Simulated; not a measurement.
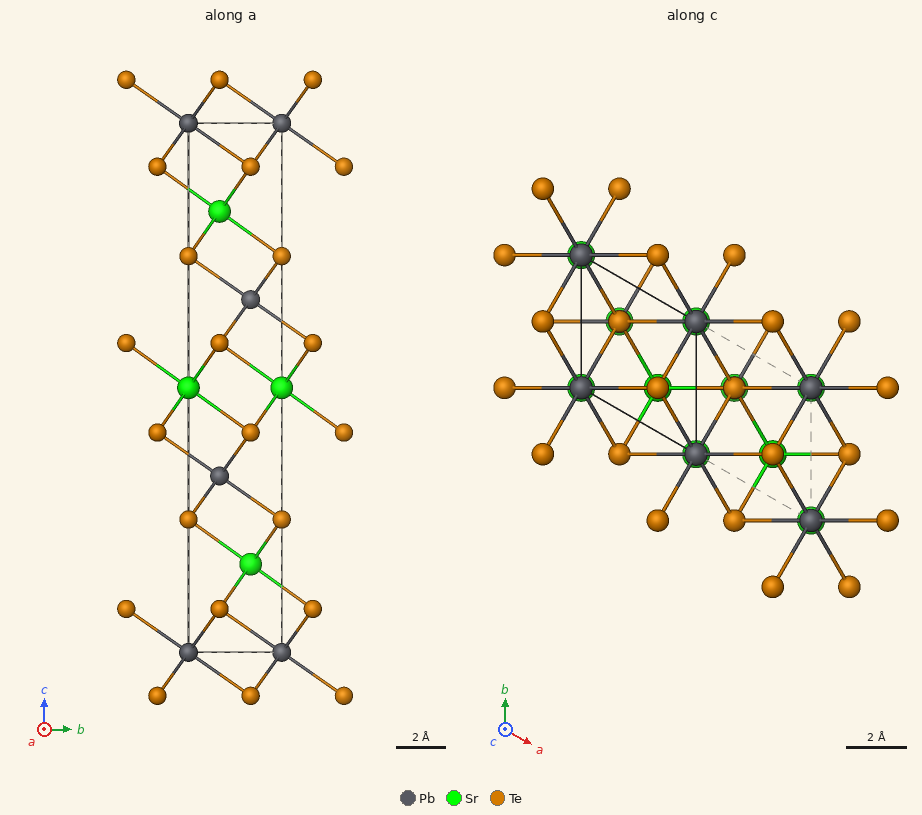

The figure gives a ball-and-stick picture of the atoms, viewed along the a axis and along the c axis. The drawing covers 2×1×1 cells, and the solid lines enclose one conventional unit cell. A few atoms beyond the faces are included.

SrTe$_{2}$Pb, space group R-3m (No. 166), a = 4.48 Å, b = 4.48 Å, c = 22.01 Å, α = 90.00°, β = 90.00°, γ = 120.00°.

Theory: DFT, HSE06, plane waves, PAW. Numerical settings: an energy cutoff of 420 eV, k-points about 0.41 Å⁻¹ apart, no spin polarisation.

What is the band gap, if any?

A semiconductor at this level, with a gap of 2.04 eV, direct.

Which way would the volume go on relaxing?

The computed pressure is 6.5 GPa (compressed: it would expand).

The model was built from a structure type filled with these elements by a generator (whether the compound takes this form wasn't checked). The cell was then strained or its atoms displaced on purpose. A calculation with the program used it as input.

At this level of theory the cell isn't at rest (compressed, at 7 GPa), so its distances can differ from those at equilibrium, the more so the softer the solid.

The HSE06 single point behind this (4 atoms in its input) took 73 s of wall time on 4 threads (processor not recorded). The program was a development build.
